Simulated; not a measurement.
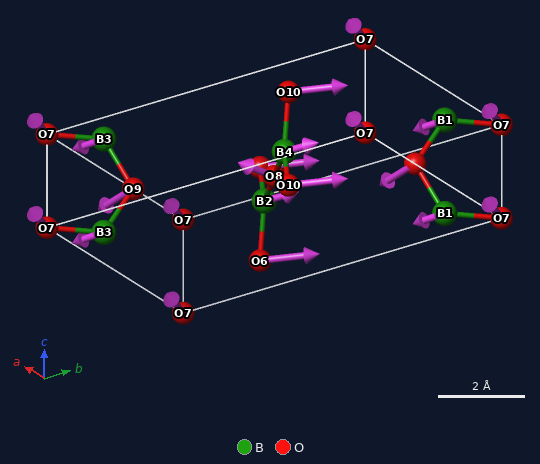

One vibrational mode of crystalline B2O3 (a generated structure) at the zone centre. The pink arrows give the relative displacements of the atoms. Style: ball-and-stick. Shown: the cell of the calculation, from a free direction.

Method: DFT PBE, scalar-relativistic, plane waves, PAW. (plane-wave cutoff 420 eV; k-point mesh 4 × 4 × 10; occupations fixed; no spin polarisation)

Frequencies are those without the non-analytic (LO–TO) term.

**What mode is this, and where does it lie in the spectrum?**

This is the B₃u mode at 0.56 THz, the lowest optical level, infrared-active by symmetry. The B–O bond lengths don't change to first order, so for these it is a bending, tilting or sliding motion; the kinetic energy is shared as O 85 %, B 15 %. Its infrared intensity is 0.024 (D/Å)²/amu.

Limits of the set-up: layers or molecules are held without a dispersion correction, so any spacing between them is unreliable.

The PBE phonon run behind this took 7.2 min on one thread of Intel Xeon at 2.7 GHz, with a peak memory of 1.5 GiB. Launch command: `dft run input.yaml --threads 1 --pin off --max-ram 2560MiB --backend cpu --events-out ev --progress --plain --runs-dir out`. The host was shared, and the program was a development build.
